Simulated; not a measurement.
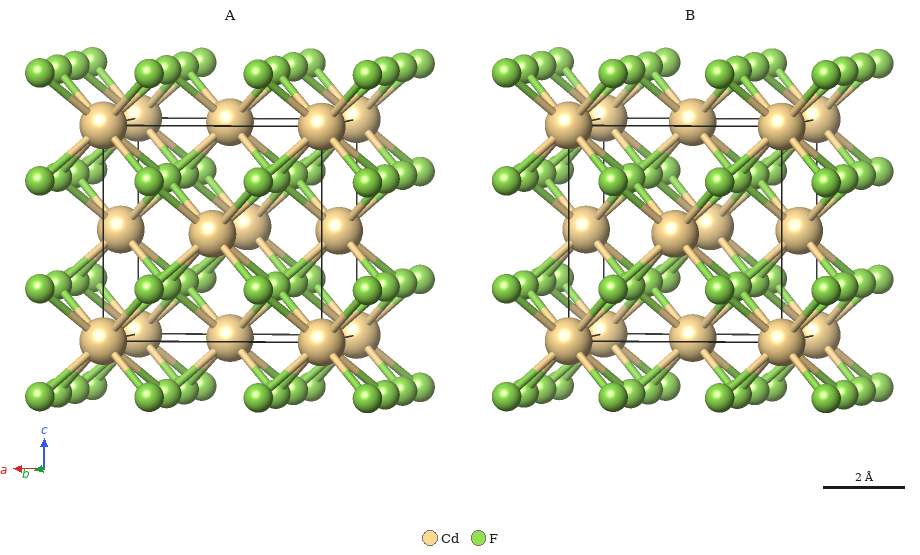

Two geometries of solid CdF2 (built on the fluorite type) at its r2SCAN-relaxed geometry: one is the relaxed structure, the other was perturbed away from it. Style: ball-and-stick. Shown: the conventional cell (4 times the calculation's cell), from a free direction. Lengths and directions refer to the drawn axes.

Method: DFT, r2SCAN, plane waves, PAW. Settings: plane-wave cutoff 500 eV; k-point mesh 8 × 8 × 8; occupations fixed; no spin polarisation.

> Which one is perturbed?

Structure A is the perturbed one. The cell is strained by +2.5 % along a and none across it (volume +2.5 %). The atoms were relaxed with r2SCAN under that strain, and this is a single point on that geometry. Among the bonded contacts that change: Cd–F 2.333 → 2.353 Å. The space group (tolerance 0.01 Å) goes from Fm-3m (No. 225) to I4/mmm (No. 139). It costs 4.7 meV per atom. The pressure goes from 0.0 to −2.6 GPa. The principal stresses (compression positive) are −4.5 GPa along a and −1.7 GPa across it. All forces vanish by symmetry.

Run times: of two timed runs behind this (r2SCAN single point; inputs of 3 atoms), the shorter needed 2.5 s of wall time and the longer 4.1 s, on 2 threads of Arm Neoverse V1. The hosts were shared, so the times are rough. The program was a development build.
